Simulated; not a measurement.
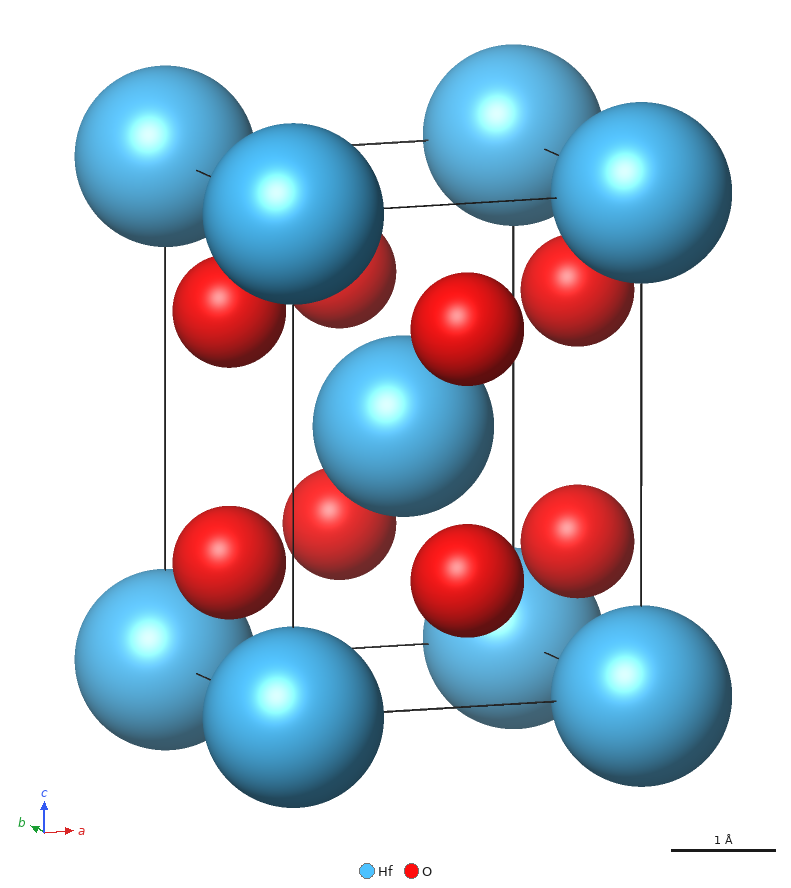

Spheres-only representation of a periodic structure, projected slightly off an axis. The conventional unit cell is outlined; an atom on or near a face, edge or corner is repeated at each equivalent position.

HfO2, space group I4/mmm (No. 139), a = 3.577 Å, b = 3.577 Å, c = 4.921 Å, α = 90.00°, β = 90.00°, γ = 90.00°. The structure comes from a structure type filled with these elements by a generator (whether the compound takes this form wasn't checked). The cell was then strained or its atoms displaced on purpose. The program was used for an electronic-structure calculation on it.

This one geometry was computed with an electronic-structure code (DFT, plane waves, PAW) at three levels of theory: HSE06, PBE and r2SCAN. It was relaxed with r2SCAN and then strained.

Question: Which level gives the highest pressure at this volume, and what does that say about its equilibrium volume?

Answer: Highest: PBE (13.9 GPa), which points to the largest equilibrium volume. Lowest, with the smallest volume: HSE06 (7.5 GPa) and r2SCAN (7.9 GPa). Levels within 0.5 GPa of each other can't be told apart.

Question: How does the band gap change with the level of theory?

Answer: PBE: a gap of 3.59 eV, indirect; r2SCAN: a gap of 4.12 eV, indirect; HSE06: a gap of 5.25 eV, indirect.

Question: Collect the results in a table.

Answer:
| level | cutoff (eV) | k-mesh of the run's cell | gap (eV) | pressure (GPa) |
| --- | --- | --- | --- | --- |
| HSE06 | 420 | 6×6×6 | 5.25 | 7.5 |
| PBE | 420 | 8×8×8 | 3.59 | 13.9 |
| r2SCAN | 500 | 8×8×8 | 4.12 | 7.9 |

Gaps are taken on the k-mesh, the band path or extra points of each run.

Wall time of the runs with 3 atoms in the input: PBE single point, 1.3 s; r2SCAN single point, 2.8 s; HSE06 single point, 40 s. They ran on 4 threads (processor not recorded). The times give a sense of scale, and aren't a controlled comparison. The program was a development build.
